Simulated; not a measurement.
## BaSrO$_{2}$: Wannier-function calculation

The run: Wannier-function calculation of BaSrO$_{2}$ (R-3m, 4 atoms in the cell). Method and program: maximally localised Wannier functions of PBE bands, plane waves, PAW, no spin polarisation.

The structure was built on a prototype by a generator; it need not be a known phase. The geometry comes from this level: r2SCAN. It belongs to a series of runs on one base structure; here: cation s and anion p, disentangled.

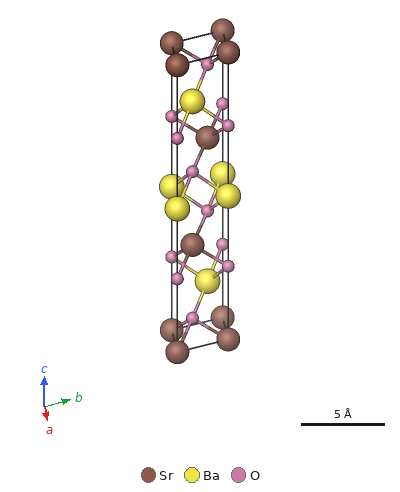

The structure as given in the input (ball-and-stick view of the cell 3 times as large as that of the calculation, set on its symmetry axes, seen at an oblique angle). An atom can appear more than once, as a periodic image. Near neighbours in the periodic cell (some may lie outside the picture): Sr has 6 O at 2.62 Å; Ba has 6 O at 2.73 Å; O has 3 Ba at 2.73 Å and 3 Sr at 2.62 Å.

### Input
```yaml
crystal:
  lattice:
    - [1.887916084, 1.0899888593, 6.2066808712]
    - [-1.887916084, 1.0899888593, 6.2066808712]
    - [0.0, -2.1799777187, 6.2066808712]
  atoms:
    - { symbol: Sr, position: [1.0, 0.0, 0.0] }
    - { symbol: Ba, position: [0.5, 0.5, 0.5] }
    - { symbol: O, position: [0.2551840301, 0.2551840301, 0.2551840301] }
    - { symbol: O, position: [0.7448159699, 0.7448159699, 0.7448159699] }
kpoints:
  mp_grid: { grid: [6, 6, 6] }
  band_path:
    path:
      - [[0.0, 0.0, 0.0], [0.5, 0.5, 0.5], [0.8127728164992, 0.1872271835008, 0.5]]
      - [[0.5, -0.1872271835008, 0.1872271835008], [0.5, 7.26063323686e-17, -6.875165347422e-17], [0.0, 0.0, 0.0], [0.3436135917504, -0.3436135917504, -2.923147507343e-17]]
      - [[0.6563864082496, 1.452126647372e-16, 0.3436135917504], [0.5, 1.969842764588e-17, 0.5], [0.0, 0.0, 0.0]]
    npoints: 10
hamiltonian:
  xc: pbe
scf:
  occupations: { method: fixed }
  n_extra_bands: 8
output:
  forces: false
  stress: false
  eigenvalues: true
  wannier:
    kmesh: [6, 6, 6]
    projections:
      - { species: Sr, l: s, shell: 5 }
      - { species: Ba, l: s, shell: 6 }
      - { species: O, l: p, shell: 2 }
    minimise: true
    write_hr: true
    conv_tol: 1.0e-08
    max_iter: 3000
    disentanglement: { window: [-1.88, 22.77], frozen_window: [1.12, 11.57] }
  write_density: true
  write_potential: true
  elf: true
  volumetric_format: npy
```

### File wannier.win
```
! dft wannier90 interface
! projections by site (counted from 0) and shell: 0 5S, 1 6S, 2 2P, 3 2P
! states of the run's bands (counted from 1): 1-37
num_bands = 37
num_wann  = 8
num_iter  = 2000
conv_tol = 1e-8
conv_window = 5
dis_win_min = -1.88
dis_win_max = 22.77
dis_froz_min = 1.12
dis_froz_max = 11.57
dis_num_iter = 10000
guiding_centres = true
write_hr = true

begin unit_cell_cart
Ang
       1.8879160840246898        1.089988859302412        6.206680871202926
      -1.8879160840246898        1.089988859302412        6.206680871202926
                      0.0       -2.179977718654824        6.206680871194146
end unit_cell_cart

begin atoms_frac
Sr                       1.0                      0.0                      0.0
Ba                       0.5                      0.5                      0.5
O               0.2551840301             0.2551840301             0.2551840301
O               0.7448159699             0.7448159699             0.7448159699
end atoms_frac

mp_grid = 6 6 6
```

Run as:
```bash
dft run input.yaml --threads 4 --pin off --max-ram 3686MiB --backend cpu --events-out ev --progress --plain --runs-dir out
```

### Log
```
basis.fft_grid_basis auto: the FFT boxes are laid along the combinations [[1, -1, 0], [0, 1, 0], [0, -1, 1]] of the cell's own vectors, 3.776, 6.578 and 3.776 Å long. The dense box has 27×45×27 points. Along the cell's own vectors, as sized, it would have 45×45×45, 2.78 times as many. Of the 12 symmetry operations that the crystal satisfies within crystal.symmetry.tolerance (time reversal apart; of a slab, those that keep its plane) the dense box along the cell's own vectors carries 12, and the one as laid loses 8 of those. basis.fft_grid_basis: typed keeps the cell's own vectors: state it where this run's energies or levels are differenced outside the engine with another run's, or held beside a run that keeps those vectors. Those combinations have planes normal to reciprocal vector 3, as the cell's own vectors have. Each planar average written beside output.write_density, output.write_potential has a row for each plane of the box: 27. The volumetric files lie along those combinations, not along the cell's own vectors: a cube or XSF file states them, and fields.json those of NumPy files.
scf.n_extra_bands = 8 over 16 filled bands (N_el = 32.0): the run solves 24 bands
Engine: dft, aarch64-unknown-linux-gnu
Pseudopotentials: kind: paw
Pseudopotential: Sr, paw, valence charge 10, recommended cutoff 420 eV (normal), Sr.paw
Pseudopotential: Ba, paw, valence charge 10, recommended cutoff 420 eV (normal), Ba.paw
Pseudopotential: O, paw, valence charge 6, recommended cutoff 420 eV (normal), O.paw
Functional definition: PBE
  parameter kappa = 0.804
  parameter beta = 0.06672455060314922
  exchange = pbe_x(kappa = kappa, mu = beta*pi^2/3)
  correlation = pbe_c(beta = beta)
Crystal: 4 atoms, lattice volume = 76.633 Å³
Basis set: ecut = 420 eV, 1491 PW (Γ), FFT grids on a1−a2, a2, −a2+a3
Bands: 24, of which v1, the nominal top of the filled ones, is band 16 counted from 1 (15 counted from 0)
Symmetry: 12 space group operations
Space group: R-3m (ITA 166), of the structure as read, at distance tolerance 4.2e-5 Å
k-points: 32 of 216
Non-local potential: Sr, projectors of the file, l = 0: 3, l = 1: 2, l = 2: 2
Non-local potential: Ba, projectors of the file, l = 0: 3, l = 1: 2, l = 2: 2, l = 3: 2
Non-local potential: O, projectors of the file, l = 0: 2, l = 1: 2, l = 2: 1
PAW form: soft (Blöchl's): semilocal exchange-correlation on the pseudo side does not see the compensation charge
PAW one-centre angular grid: Sr, 110 points (default); XC on 64 Gauss nodes
PAW one-centre angular grid: Ba, 194 points (default); XC on 64 Gauss nodes
PAW one-centre angular grid: O, 110 points (default); XC on 64 Gauss nodes
Initial density: superposition of atomic densities (neutral atoms: chi_scale 0, normalization atom), corrected by the library's trained network
Initial wavefunctions: pseudopotential atomic-orbital guess
Functional: x = pbe(κ = 0.804, μ = 0.2195149727645171), c = pbe(β = 0.06672455060314922)
SCF iter   1: F=—  HF=-10634.083641 eV  |F-HF|=—  |Δ(HF+E_count)|=         —  Δρ=6.17e-4  dr2=1.38e-4  ethr=1.77e-3  ⟨swp⟩=5.8  Hψ=3730  notcnv=0  defer=169
preconditioner: auto → Resta (q_TF=auto, 2.359 Å⁻¹)  ε∞=3.3  [insulator: Δε(μ)=2.636 eV  Ē_g=14.660 eV  n_scr=22 (ndim 8)  ℏωp=22.4 eV  f_vac=0.000  ε∞_Penn≈3.3]
SCF iter   2: F=—  HF=-10634.084040 eV  |F-HF|=—  |Δ(HF+E_count)|=   3.99e-4  Δρ=4.04e-4  dr2=1.13e-4  ethr=4.32e-7  ⟨swp⟩=3.1  Hψ=1980  notcnv=0  defer=192
SCF iter   3: F=—  HF=-10634.084190 eV  |F-HF|=—  |Δ(HF+E_count)|=   1.50e-4  Δρ=3.06e-4  dr2=4.91e-5  ethr=3.54e-7  ⟨swp⟩=2.2  Hψ=1105  notcnv=0  defer=192
SCF iter   4: F=—  HF=-10634.084201 eV  |F-HF|=—  |Δ(HF+E_count)|=   1.13e-5  Δρ=1.13e-4  dr2=9.56e-6  ethr=1.53e-7  ⟨swp⟩=2.1  Hψ=943  notcnv=0  defer=174
SCF iter   5: F=—  HF=-10634.084203 eV  |F-HF|=—  |Δ(HF+E_count)|=   1.74e-6  Δρ=4.72e-5  dr2=1.67e-6  ethr=2.99e-8  ⟨swp⟩=2.3  Hψ=902  notcnv=0  defer=174
SCF iter   6: F=-10634.084204 eV  HF=-10634.084204 eV  |F-HF|=9.39e-8  |Δ(HF+E_count)|=   8.55e-7  Δρ=1.05e-5  dr2=5.59e-8  ethr=3.13e-10  ⟨swp⟩=11.6  Hψ=5596  notcnv=0
SCF 1 converged in 6 iterations: F = -10634.084204 eV  dr2 = 5.59e-8
  greatest PAW one-centre occupation: 0.987 electrons in one spin orbital (limit 2), on the Sr atom at site 0 (counted from 0), in its partial waves of l = 0
NSCF: frozen V_eff on 73 k-points
NSCF: frozen V_eff on 35 k-points
the Wannier pass solved 35 of the 216 points of its mesh, and has the states at the others by symmetry: states obtained by the crystal's operations at points that were solved too leave a residual of 2.34e-13 eV (read by the count's bands and the next), within 8.33e-6 eV
NSCF: frozen V_eff on 35 k-points
the Wannier pass solved 35 of the 216 points of its mesh, and has the states at the others by symmetry: states obtained by the crystal's operations at points that were solved too leave a residual of 2.28e-13 eV (read by the count's bands and the next), within 8.33e-6 eV
NSCF: frozen V_eff on 35 k-points
the Wannier pass solved 35 of the 216 points of its mesh, and has the states at the others by symmetry: states obtained by the crystal's operations at points that were solved too leave a residual of 5.06e-13 eV (read by the count's bands and the next), within 8.33e-6 eV
SCF converged after 6 iterations
Free energy (F): -10634.084204 eV
Harris-Foulkes:  -10634.084204 eV  (|F-HF|=9.39e-8)
Internal energy: -10634.084204 eV  (E = F + TS)
E sigma→0 (E₀):  -10634.084204 eV
Fermi energy:    8.124650 eV
--- Per-component energies (eV) ---
  E_band       = -73.467918
  E_kinetic    = 767.620831
  E_local      = -1443.126896  (includes V_loc(G=0)·N_el)
  E_nonlocal   = 355.178310
  E_hartree    = 442.610148
  E_xc         = -493.283166
  E_vxc        = -491.601228  (∫ρ·V_xc dr)
  E_paw        = -8235.776524  (= ΣΔE_a)
  E_vpaw       = -146.765626  (= ΣTr[D̂ρ^β])
  E_aug_tail   = 0.004780  (compensation charges beyond the density's cutoff)
  E_ewald      = -2027.311687
  E_smearing   = -0.000000  (= −TS)
  E_closure    = -0.000000  (closes the sum)
  Σ components = -10634.084204   (vs F -10634.084204, Δ=0.00e0)
--- Band table (eV; the first three rows and the last of 32) ---
  k-point 0: bands = ["-24.3233", "-17.2435", "-7.9613", "-6.7505", "-6.1298", "-6.1298", "-5.4890", "-1.8498", "-1.7776", "-1.7776", "6.2609", "6.9969", "6.9969", "8.0292", "8.0292", "8.0540", "11.9924", "13.1361", "13.6540", "13.6540", "14.5321", "15.7359", "15.7515", "15.7515"]
  k-point 1: bands = ["-24.3091", "-17.1855", "-7.8089", "-7.1446", "-6.1644", "-5.9216", "-5.6038", "-2.0819", "-1.9366", "-1.8821", "6.6019", "7.1261", "7.3446", "7.4010", "7.8925", "7.9175", "12.7978", "12.9883", "13.6181", "14.3132", "14.5387", "14.9235", "16.0199", "16.4139"]
  k-point 2: bands = ["-24.2805", "-17.0651", "-7.6962", "-7.3516", "-6.2322", "-6.1801", "-5.5602", "-2.5854", "-2.1260", "-2.0800", "6.7081", "7.0777", "7.3440", "7.5821", "7.7305", "7.9867", "12.0914", "13.5087", "14.3532", "14.6361", "15.6683", "15.8733", "16.4565", "16.6612"]
  k-point 31: bands = ["-24.3230", "-17.2476", "-7.6440", "-7.2050", "-6.1297", "-6.1297", "-5.3521", "-1.8493", "-1.7796", "-1.7796", "6.8389", "7.1709", "7.4317", "7.4317", "7.5011", "7.5011", "12.7742", "13.8283", "14.1954", "14.2726", "14.3295", "14.3295", "15.1291", "15.1291"]
Wannier search: line search 1 of at most 3000: gauge-dependent spread (as the search counts it) 92.9836649 Å², largest recent change 8.1e1 Å² and fall left 3.8e1 Å² against conv_tol 1.0e-8 Å², 0 stops escaped
```

### File rho_z.tsv
```
# z_ang	rho[e/angstrom^3]
# format = dft-planar-average/11
# lattice	1.887916084	1.089988859	6.206680871
# lattice	-1.887916084	1.089988859	6.206680871
# lattice	0.000000000	-2.179977719	6.206680871
# sites	4
# site	38	1.887916084	1.089988859	6.206680871
# site	56	0.000000000	-0.000000000	9.310021307
# site	8	0.000000000	-0.000000000	4.751537515
# site	8	0.000000000	-0.000000000	13.868505099
0.000000	3.711327e-1
0.243644	3.769757e-1
0.487288	3.931445e-1
0.730932	4.168722e-1
0.974576	4.442940e-1
1.218220	4.697522e-1
1.461864	4.876701e-1
1.705508	4.934663e-1
1.949152	4.827065e-1
2.192796	4.533572e-1
2.436440	4.106845e-1
2.680084	3.673832e-1
2.923728	3.355507e-1
3.167372	3.198399e-1
3.411016	3.198399e-1
3.654660	3.355507e-1
3.898304	3.673832e-1
4.141948	4.106845e-1
4.385592	4.533572e-1
4.629236	4.827065e-1
4.872880	4.934663e-1
5.116524	4.876701e-1
5.360168	4.697522e-1
5.603812	4.442940e-1
5.847456	4.168722e-1
6.091100	3.931445e-1
6.334744	3.769757e-1
```

### File v_z.tsv
```
# z_ang	v_es[eV]	v_tot[eV]
# format = dft-planar-average/11
# xc	pbe
# density_cutoff_ev	1680
# datasets	Sr=:simpson_from_first_knot:soft	Ba=:simpson_from_first_knot:soft	O=:simpson_from_first_knot:soft
# lattice	1.887916084	1.089988859	6.206680871
# lattice	-1.887916084	1.089988859	6.206680871
# lattice	0.000000000	-2.179977719	6.206680871
# sites	4
# site	38	1.887916084	1.089988859	6.206680871
# site	56	0.000000000	-0.000000000	9.310021307
# site	8	0.000000000	-0.000000000	4.751537515
# site	8	0.000000000	-0.000000000	13.868505099
0.000000	1.455275e0	-8.206183e0
0.243644	1.653342e0	-8.025230e0
0.487288	2.080234e0	-7.639288e0
0.730932	2.679929e0	-7.089233e0
0.974576	3.358718e0	-6.470087e0
1.218220	3.857302e0	-6.038934e0
1.461864	4.068617e0	-5.881210e0
1.705508	4.060603e0	-5.918675e0
1.949152	4.006826e0	-5.988012e0
2.192796	4.059394e0	-5.952486e0
2.436440	4.258277e0	-5.776569e0
2.680084	4.564173e0	-5.484662e0
2.923728	4.925906e0	-5.126513e0
3.167372	5.147316e0	-4.910353e0
3.411016	5.147316e0	-4.910353e0
3.654660	4.925906e0	-5.126513e0
3.898304	4.564173e0	-5.484662e0
4.141948	4.258277e0	-5.776569e0
4.385592	4.059394e0	-5.952486e0
4.629236	4.006826e0	-5.988012e0
4.872880	4.060603e0	-5.918675e0
5.116524	4.068617e0	-5.881210e0
5.360168	3.857302e0	-6.038934e0
5.603812	3.358718e0	-6.470087e0
5.847456	2.679929e0	-7.089233e0
6.091100	2.080234e0	-7.639288e0
6.334744	1.653342e0	-8.025230e0
```

### File wannier.spreads.toml
```
omega_i_ang2 = 17.828127812368393
omega_d_ang2 = 0.0011082881301691587
omega_od_ang2 = 0.5712699883812382
omega_total_ang2 = 18.4005060888798
least_projectability = 9.395410971850396e-6
b_vectors_match_mmn = true
n_iter = 28
converged = true
rejected_fitted_steps = 3
dis_converged = true
dis_n_iter = 986
dis_n_moved = 0
dis_level_miss = 0.01613028388095425

[[wannier]]
r = [-0.0149811799204744, 0.008649388235922494, 13.89700700003963]
spread = 1.4426924819896954

[[wannier]]
r = [0.014981179931155886, -0.008649388269249022, 4.723035613559682]
spread = 1.4426924820393943

[[wannier]]
r = [0.0149811799290638, 0.008649388249797385, 13.897007000046772]
spread = 1.4426924821278533

[[wannier]]
r = [0.000000000009463031499725605, 0.017298776526578585, 4.723035613520444]
spread = 1.442692482277689

[[wannier]]
r = [-0.014981179942160042, -0.00864938829107857, 4.7230356135154175]
spread = 1.4426924824201421

[[wannier]]
r = [-0.000000000009370905360017784, -0.017298776594105635, 13.897007000108587]
spread = 1.4426924825941114

[[wannier]]
r = [1.8879160840397726, 1.0899888593099978, 6.20668087119343]
spread = 4.032483758389681

[[wannier]]
r = [-0.00000000005433009057750712, -0.00000000007682470246307555, 9.310021306647515]
spread = 5.71186743704213

[[curvature_check]]
after_line_search = 28
omega_tilde_before_ang2 = 0.5723782765114074
krylov_steps = 25
lowest_ritz_value_ang2 = 0.0159088868060531
residual_ang2 = 1.0544220552055973e-10
settled = true
outcome = "no-negative-curvature"
```

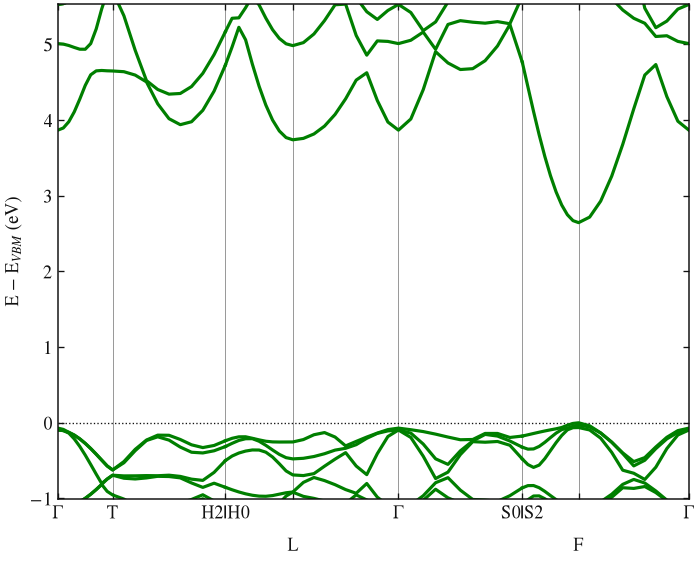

Band structure along Γ–T–H2|H0–L–Γ–S0|S2–F–Γ, with energies from the valence-band top. There is a gap of 2.65 eV on this path, direct, at F.

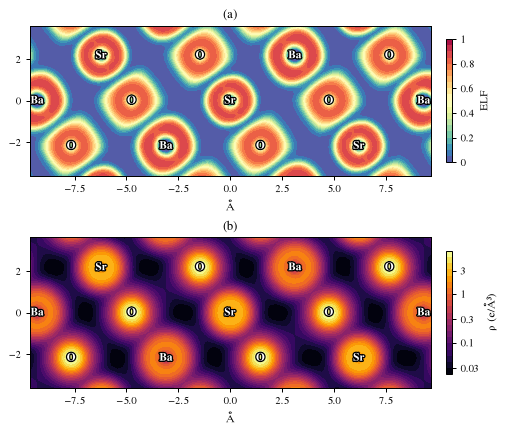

(a) electron localisation function; (b) valence charge density (pseudo) on the (110) plane of the conventional cell. Atoms in the plane: Sr, Ba and O. Sr–O (2.62 Å): the density is about 0.21 e/Å³ at the midpoint; the ELF is about 0.10 at the midpoint (two separate closed shells). Ba–O (2.73 Å): ρ is about 0.25 e/Å³ halfway; the ELF is about 0.15 at the midpoint, as expected for two separate closed shells. Away from the nuclei the density in this plane falls to 0.02 e/Å³ at its lowest. The strong features right at Sr and Ba lie inside the PAW spheres (semicore, d or f shells) and say nothing about bonding. Core electrons are frozen (PAW), so the fields are smoothed inside the atomic spheres.

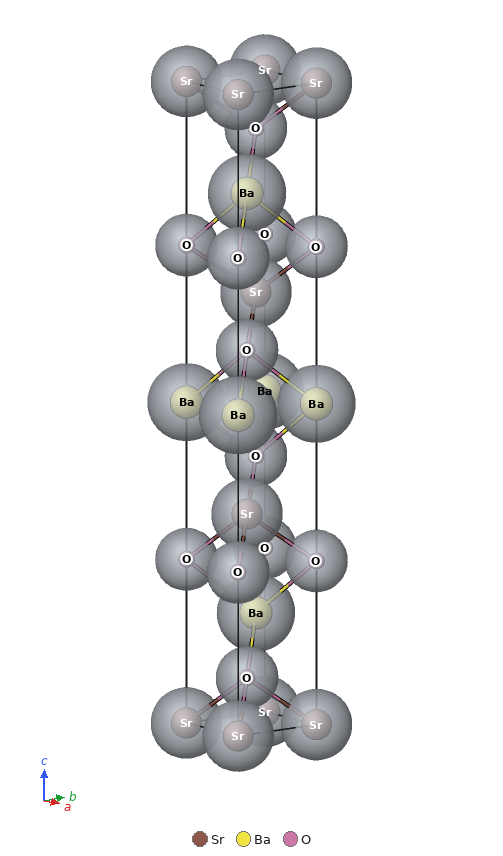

Isosurface of the valence electron density at 0.5 e/Å³ (grey), seen slightly off an axis. Sticks mark near contacts. The outline is the cell set on symmetry axes. At this value the density breaks into separate islands; it holds about 70 % of the electrons treated as valence (semicore included). It is pinched off along the Sr–O (2.62 Å) and Ba–O (2.73 Å) contacts. On the grid the lowest density along these lines, outside the cores, is 0.21 e/Å³ (Sr–O, 2.62 Å) and 0.22 e/Å³ (Ba–O, 2.73 Å).

### Key numbers

| quantity | value |
| --- | --- |
| outcome | converged |
| space group (tolerance 0.01 Å) | R-3m (166) |
| electrons treated | 32 |
| free energy | −10634.0842 eV |
| total spread of the Wannier functions | 18.401 Å² |
| Fermi energy | 8.125 eV |
| gap on the k-point mesh | 2.65 eV |
| hardware | 4 threads of Arm Neoverse V2, 24 GiB of memory available, shared host |
| wall time | 12 s (CPU time 43 s) |
| peak memory | 0.56 GiB |
